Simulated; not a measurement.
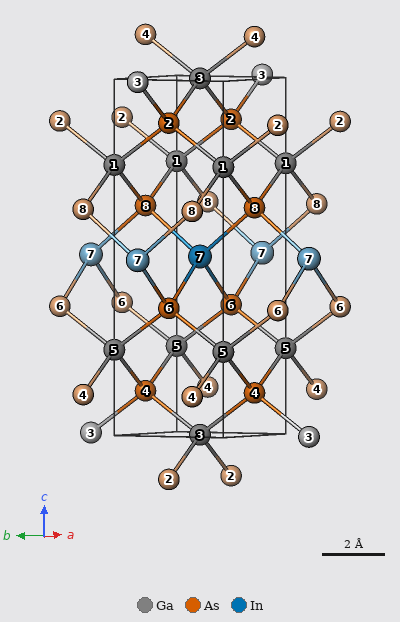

*The structure (ball-and-stick view of the cell of the calculation, seen at an oblique angle; neighbours outside the cell are drawn fainter; atoms are numbered from 1 in the order of the input). An atom can appear more than once, as a periodic image.*

Near neighbours in the periodic cell (some may lie outside the picture): Ga has 4 As at 2.46 to 2.47 Å; As has 4 Ga at 2.47 Å; As has 2 Ga at 2.46 Å and 2 In at 2.61 Å; In has 4 As at 2.61 Å.

**Band-structure calculation of InGa$_{3}$As$_{4}$ (part 1 of 2)**

InGa$_{3}$As$_{4}$ (8 atoms in the cell), computed with DFT, HSE06, plane waves, PAW, no spin polarisation (unnamed code).

The structure was built on a prototype by a generator; it need not be a known phase. The geometry comes from this level: r2SCAN. Figures and captions count atoms from 1; the log counts them from 0 in places.

## Input
```yaml
crystal:
  lattice:
    - [4.0799044233, 0.0, 0.0]
    - [0.0, 4.0799044233, 0.0]
    - [0.0, 0.0, 11.5876096393]
  atoms:
    - { symbol: Ga, position: [0.0, 0.0, 0.7593578769] }
    - { symbol: As, position: [0.0, 0.5, 0.8797599882] }
    - { symbol: Ga, position: [0.5, 0.5, 0.0] }
    - { symbol: As, position: [0.5, 0.0, 0.1202400118] }
    - { symbol: Ga, position: [0.0, 0.0, 0.2406421231] }
    - { symbol: As, position: [0.0, 0.5, 0.3597937564] }
    - { symbol: In, position: [0.5, 0.5, 0.5] }
    - { symbol: As, position: [0.5, 0.0, 0.6402062436] }
kpoints:
  mp_grid: { grid: [4, 4, 2] }
  band_path:
    path:
      - [0.0, 0.0, 0.0]
      - [0.0, 0.5, 0.0]
      - [0.5, 0.5, 0.0]
      - [0.0, 0.0, 0.5]
      - [0.0, 0.5, 0.5]
      - [0.5, 0.5, 0.5]
    npoints: 1
hamiltonian:
  xc: hse06
scf:
  occupations: { method: fermi_dirac, width: 0.02 }
  n_extra_bands: 6
output:
  forces: true
  stress: true
  eigenvalues: true
```

Run on 4 threads of Intel Xeon (Granite Rapids), 32 GiB of memory available, shared host.

Launch command:
```bash
dft run input.yaml --threads 4 --pin off --max-ram 6451MiB --backend cpu --events-out ev --progress --plain --runs-dir out
```

## Log
```
Warning: output.stress: scf.convergence.dr2_threshold = 1e-7 eV (the SCF's general default) is looser than the 8e-10 eV advised for a printed stress (1e-10 eV for each atom of the cell: 8). What an SCF threshold leaves in a stress goes as its square root, and in the free energy as the threshold itself, and one threshold admits the most on a small cell: of the crystals measured, under no hybrid functional and no lock of the moments, on runs that ended without the residual-converged pass, on stresses that held no estimate of that error, the worst erred by over 100 MPa in a component at 1e-7 eV an atom and by under 5 at 1e-10. Set scf.convergence.dr2_threshold to 8e-10 eV or tighter. The threshold is an SCF's pass mark: one that does not reach it within its budget of iterations ends unconverged, or closes short of it on a stop that the run arms, and scf.convergence.dr2_threshold's page says what that costs each kind of run
Warning: output.stress: scf.exx.energy_threshold = 1e-6 eV is looser than the 8e-8 eV advised for a stress under a hybrid functional (1e-8 eV for each atom of the cell: 8). Every SCF of the exchange loop can meet its threshold on dr2 while the loop round them stops early: no threshold on dr2 bounds what that leaves in the stress. Set scf.exx.energy_threshold to 8e-8 eV or tighter. The threshold is the loop's pass mark: a loop that does not reach it within its budget of cycles ends unconverged, and scf.exx.energy_threshold's page has the law
scf.n_extra_bands = 6 over 56 filled bands (N_el = 112.0): the run solves 62 bands
Engine: dft, x86_64-unknown-linux-gnu
Pseudopotentials: kind: paw
Pseudopotential: Ga, paw, valence charge 13, recommended cutoff 420 eV (normal), Ga.paw
Pseudopotential: As, paw, valence charge 15, recommended cutoff 420 eV (normal), As.paw
Pseudopotential: In, paw, valence charge 13, recommended cutoff 420 eV (normal), In.paw
Functional definition: HSE06
  parameter a = 0.25
  parameter omega = 0.11/bohr
  exchange = pbe_x - a*pbe_x_sr(omega) + a*exact_x_sr(omega)
  correlation = pbe_c
Crystal: 8 atoms, lattice volume = 192.883 Å³
Basis set: ecut = 420 eV, 3791 PW (Γ), exchange–correlation on 60×60×160 points (8 copies of the dense FFT grid, shifted against one another)
Bands: 62, of which v1, the nominal top of the filled ones, is band 56 counted from 1 (55 counted from 0)
Symmetry: 8 space group operations
Space group: P-4m2 (ITA 115), of the structure as read, at distance tolerance 5.8e-5 Å
k-points: 12 of 32
Non-local potential: Ga, projectors of the file, l = 0: 2, l = 1: 2, l = 2: 3, l = 3: 1
Non-local potential: As, projectors of the file, l = 0: 2, l = 1: 2, l = 2: 3, l = 3: 1
Non-local potential: In, projectors of the file, l = 0: 2, l = 1: 2, l = 2: 2, l = 3: 2
PAW form: soft (Blöchl's): semilocal exchange-correlation on the pseudo side does not see the compensation charge
PAW frozen core: Ga, regenerated for the run's functional, and the local potential with it (the file was generated under x = pbe(κ = 0.804, μ = 0.2195149727645171), c = pbe(β = 0.06672455060314922))
PAW frozen core: As, regenerated for the run's functional, and the local potential with it (the file was generated under x = pbe(κ = 0.804, μ = 0.2195149727645171), c = pbe(β = 0.06672455060314922))
PAW frozen core: In, regenerated for the run's functional, and the local potential with it (the file was generated under x = pbe(κ = 0.804, μ = 0.2195149727645171), c = pbe(β = 0.06672455060314922))
PAW one-centre angular grid: Ga, 590 points (default); XC on 64 Gauss nodes
PAW one-centre angular grid: As, 590 points (default); XC on 64 Gauss nodes
PAW one-centre angular grid: In, 590 points (default); XC on 64 Gauss nodes
Initial density: superposition of atomic densities (neutral atoms: chi_scale 0, normalization atom), corrected by the library's trained network
Initial wavefunctions: pseudopotential atomic-orbital guess
Functional: x = pbe(κ = 0.804, μ = 0.2195149727645171), c = pbe(β = 0.06672455060314922), warm-up for x = pbe(κ = 0.804, μ = 0.2195149727645171) + 0.25 (exact − pbe) at short range (hse, ω = 0.20786987370883472 Å⁻¹), c = pbe(β = 0.06672455060314922); HSE06 as pw.x's `hse` composes it (authors' and Libxc's form: `xc: wpbeh`)
SCF iter   1: F=—  HF=-36373.636596 eV  |F-HF|=—  |Δ(HF+E_count)|=         —  Δρ=1.61e-3  dr2=7.43e-3  ethr=1.77e-3  ⟨swp⟩=7.0  Hψ=2874  notcnv=0
preconditioner: auto → none  [insulator: Δε(μ)=0.112 eV  Ē_g=13.254 eV  σ=0.020 eV  W_gap=0.88  n_scr=56 (ndim 8)  ℏωp=22.7 eV  f_vac=0.094  D(μ)=0.48/eV (n_scr^D=2)]
SCF iter   2: F=—  HF=-36373.636658 eV  |F-HF|=—  |Δ(HF+E_count)|=   6.19e-5  Δρ=6.23e-4  dr2=3.07e-3  ethr=6.64e-6  ⟨swp⟩=5.4  Hψ=2715  notcnv=0  defer=4
SCF iter   3: F=—  HF=-36373.636785 eV  |F-HF|=—  |Δ(HF+E_count)|=   1.27e-4  Δρ=4.61e-4  dr2=3.90e-3  ethr=2.74e-6  ⟨swp⟩=5.2  Hψ=1815  notcnv=0  defer=1
iter 4 solved again at ethr=1.73e-7 eV; its pass at ethr=2.74e-6 eV (dr2=1.94e-4 eV) is discarded
SCF iter   4: F=—  HF=-36373.636287 eV  |F-HF|=—  |Δ(HF+E_count)|=   4.98e-4  Δρ=2.42e-4  dr2=1.94e-4  ethr=1.73e-7  ⟨swp⟩=3.3  Hψ=3189  notcnv=0  defer=2
SCF iter   5: F=—  HF=-36373.636316 eV  |F-HF|=—  |Δ(HF+E_count)|=   2.91e-5  Δρ=8.76e-5  dr2=2.25e-5  ethr=1.73e-7  ⟨swp⟩=3.8  Hψ=1556  notcnv=0  defer=1
SCF iter   6: F=—  HF=-36373.636325 eV  |F-HF|=—  |Δ(HF+E_count)|=   9.35e-6  Δρ=2.65e-5  dr2=9.33e-7  ethr=2.01e-8  ⟨swp⟩=4.2  Hψ=1714  notcnv=0  defer=2
SCF iter   7: F=—  HF=-36373.636327 eV  |F-HF|=—  |Δ(HF+E_count)|=   1.91e-6  Δρ=9.92e-6  dr2=1.25e-7  ethr=8.33e-10  ⟨swp⟩=4.1  Hψ=2060  notcnv=0
SCF iter   8: F=—  HF=-36373.636327 eV  |F-HF|=—  |Δ(HF+E_count)|=   2.52e-7  Δρ=3.01e-6  dr2=1.73e-8  ethr=1.11e-10  ⟨swp⟩=4.0  Hψ=1934  notcnv=0
SCF iter   9: F=—  HF=-36373.636327 eV  |F-HF|=—  |Δ(HF+E_count)|=   8.19e-9  Δρ=8.05e-7  dr2=1.75e-9  ethr=1.54e-11  ⟨swp⟩=4.0  Hψ=2008  notcnv=0
SCF iter  10: F=-36373.636327 eV  HF=-36373.636327 eV  |F-HF|=8.73e-11  |Δ(HF+E_count)|=   1.79e-9  Δρ=2.42e-7  dr2=1.39e-10  ethr=1.56e-12  ⟨swp⟩=4.5  Hψ=1803  notcnv=0
SCF 1 converged in 10 iterations: F = -36373.636327 eV  dr2 = 1.39e-10
  greatest PAW one-centre occupation: 0.999 electrons in one spin orbital (limit 2), on the As atom at site 3 (counted from 0), in its partial waves of l = 2
Initial density: handed on by an earlier stage of this run
Initial wavefunctions: those handed on with the density
Functional: x = pbe(κ = 0.804, μ = 0.2195149727645171) + 0.25 (exact − pbe) at short range (hse, ω = 0.20786987370883472 Å⁻¹), c = pbe(β = 0.06672455060314922); HSE06 as pw.x's `hse` composes it (authors' and Libxc's form: `xc: wpbeh`)
Exchange kernel: α = 0.2500, screened, ω = 0.2079 Å⁻¹, Wigner–Seitz truncation, v(0) = 1039.8668 eV·Å³, q-mesh 4×4×2, nearest image of the exchange supercell L = 16.32 Å, pair-density grid 20×20×54, without the augmentation charges, whose exchange is taken in its separable form by FFT convolution over the k-point mesh (sized by the pseudopotential files, 30×30×80 at the most), smooth part of the exact exchange by density-matrix convolution
Frozen-core exchange: fock
iter 1 solved again at ethr=3.81e-5 eV; its pass at ethr=1.00e-1 eV (dr2=4.26e-2 eV) is discarded
SCF iter   1: F=—  HF=-36384.182041 eV  |F-HF|=—  |Δ(HF+E_count)|=         —  Δρ=1.13e-2  dr2=9.74e-2  ethr=3.81e-5  ⟨swp⟩=4.9  Hψ=4429  notcnv=0
eigensolver tolerance schedule calibrated: the retry pair's looser diagonalisation under-reported the residual by θ = 0.52 (0.15/decade); ethr = c·dr2/N_el runs at the constant in force after the calibration composes with the one it found (an armed cap, an earlier calibration), c = 4.3e-2
preconditioner: auto → none  [insulator: Δε(μ)=0.871 eV  Ē_g=15.670 eV  σ=0.020 eV  W_gap=1.00  n_scr=56 (ndim 8)  ℏωp=22.7 eV  f_vac=0.090  D(μ)=0.00/eV (n_scr^D=0)]
SCF iter   2: F=—  HF=-36384.115029 eV  |F-HF|=—  |Δ(HF+E_count)|=   6.70e-2  Δρ=2.73e-3  dr2=1.01e-2  ethr=3.44e-5  ⟨swp⟩=4.0  Hψ=2424  notcnv=0
SCF iter   3: F=—  HF=-36384.153279 eV  |F-HF|=—  |Δ(HF+E_count)|=   3.82e-2  Δρ=2.86e-3  dr2=6.32e-3  ethr=2.41e-6  ⟨swp⟩=4.4  Hψ=2660  notcnv=0
SCF iter   4: F=—  HF=-36384.152761 eV  |F-HF|=—  |Δ(HF+E_count)|=   5.18e-4  Δρ=1.02e-3  dr2=2.51e-3  ethr=2.35e-6  ⟨swp⟩=4.0  Hψ=1889  notcnv=0
SCF iter   5: F=—  HF=-36384.153525 eV  |F-HF|=—  |Δ(HF+E_count)|=   7.64e-4  Δρ=5.71e-4  dr2=5.95e-3  ethr=8.65e-7  ⟨swp⟩=5.1  Hψ=1945  notcnv=0
SCF iter   6: F=—  HF=-36384.152498 eV  |F-HF|=—  |Δ(HF+E_count)|=   1.03e-3  Δρ=7.80e-5  dr2=1.73e-4  ethr=8.65e-7  ⟨swp⟩=4.8  Hψ=1796  notcnv=0
SCF iter   7: F=—  HF=-36384.153452 eV  |F-HF|=—  |Δ(HF+E_count)|=   9.54e-4  Δρ=2.08e-4  dr2=5.84e-5  ethr=3.05e-8  ⟨swp⟩=5.0  Hψ=2502  notcnv=0
SCF iter   8: F=-36384.153423 eV  HF=-36384.153424 eV  |F-HF|=4.87e-7  |Δ(HF+E_count)|=   2.81e-5  Δρ=2.20e-5  dr2=3.33e-6  ethr=2.18e-8  ⟨swp⟩=4.0  Hψ=1980  notcnv=0
SCF 2 stopped early in 8 iterations: F = -36384.153423 eV  dr2 = 3.33e-6
  Residual-converged pass: ⟨swp⟩=4.0  Hψ=2230  notcnv=0  max |occ|·‖R‖ = 6.6e-6 eV (tolerance 6.7e-6 eV)  dr2=3.35e-6  dr2_onsite=7.31e-8  max |Δocc| = 2.0e-15
  greatest PAW one-centre occupation: 0.999 electrons in one spin orbital (limit 2), on the As atom at site 1 (counted from 0), in its partial waves of l = 2
hybrid outer 1: dexx = +4.552e-2 eV, tail = 2.76e-4 eV
Exchange kernel: α = 0.2500, screened, ω = 0.2079 Å⁻¹, Wigner–Seitz truncation, v(0) = 1039.8668 eV·Å³, q-mesh 4×4×2, nearest image of the exchange supercell L = 16.32 Å, pair-density grid 20×20×54, without the augmentation charges, whose exchange is taken in its separable form by FFT convolution over the k-point mesh (sized by the pseudopotential files, 30×30×80 at the most), smooth part of the exact exchange by density-matrix convolution
Frozen-core exchange: fock
```

The HSE06 single point behind this (8 atoms in its input) needed 90 s of wall time on 4 threads of Intel Xeon 6975P-C (Granite Rapids). The machine was shared, and the unnamed code was a development build.
